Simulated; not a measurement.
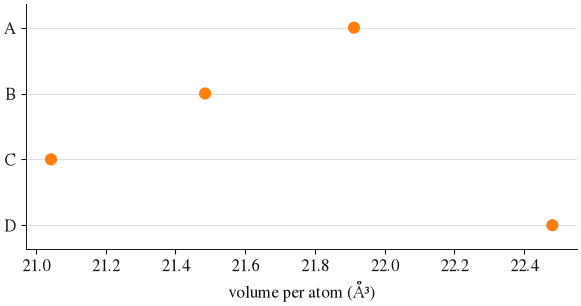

The picture above shows the volume per atom by functional for PtSe₂. The labels are replaced by letters. In alphabetical order the cases are: LDA; PBE; PBEsol; r2SCAN.

Method: relaxed lattice of one prototype by several density functionals, zero stress, symmetry kept, spin-unpolarised plane waves.

```csv
setting,value
prototype,rutile
atoms in cell,6
periodic directions,3
```

Which letter stands for which functional?

A: r2SCAN (21.9 Å³); B: PBEsol (21.5 Å³); C: LDA (21.0 Å³); D: PBE (22.5 Å³).
